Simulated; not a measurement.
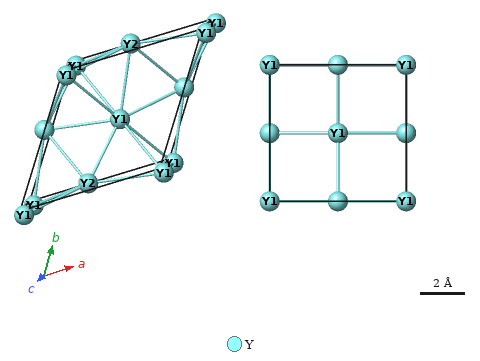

Two geometries of solid Y (a generated structure, set up in I4_1/amd), drawn at one scale. One is the start of a relaxation, the other its converged end. Style: ball-and-stick. Shown: the conventional cell (2 times the calculation's cell), along the c axis. Lengths and directions refer to the drawn axes.

Level of theory: DFT, BLYP, plane waves (420 eV) with PAW, scalar-relativistic. Settings: plane-wave cutoff 420 eV; k-point mesh 10 × 10 × 7; occupations fermi dirac; smearing width 0.1 eV; no spin polarisation; cell and atoms relaxed; force threshold 0.01 eV/Å; at most 60 steps.

Which of the two is the end point?

The left one is the relaxed one. Phase: beta-Sn type. After 20 accepted moves (23 points after the start) the energy has fallen by 428 meV per atom. Largest force component: 0.00053 eV/Å at the start, under 0.0001 eV/Å at the end. Pressure: −0.31 GPa at the start and 0.00 GPa at the end. The line search rejected the trial step at point 11 of the run, counted from 0. At 2 points the geometry stayed and the basis and grid were re-selected for the new cell (energy shift of 23.6 meV per atom at most each time). The largest moves relative to the cell, 0.27 Å, are those of Y1 and Y2. Y1 goes along [1 −1 0]. The drawn cell changes as follows: a = b 6.332 → 6.826 Å (+7.8 %), c 3.458 → 3.686 Å (+6.6 %), α 90.0° → 105.6°, β 90.0° → 105.6°, γ 90.0° → 55.8°; the volume changes by −2.5 %. Near-neighbour distances that change, for instance: Y1–Y1 4.800 → 3.686 Å, Y1–Y2 4.093 → 3.576 Å, Y1–Y2 (another image) 3.282 → 3.575 Å, Y1–Y1 (another image) 3.458 → 3.686 Å. New near contacts form: Y1–Y1 (4.80 → 3.69 Å), Y2–Y2 (4.80 → 3.69 Å). The space group (tolerance 0.01 Å) goes from I4_1/amd (No. 141) to P6_3/mmc (No. 194).

The BLYP relaxation behind this (2 atoms in its input) needed 2 min on 2 threads of Arm Neoverse V1. The host was shared, so the time is rough. The program was a development build.
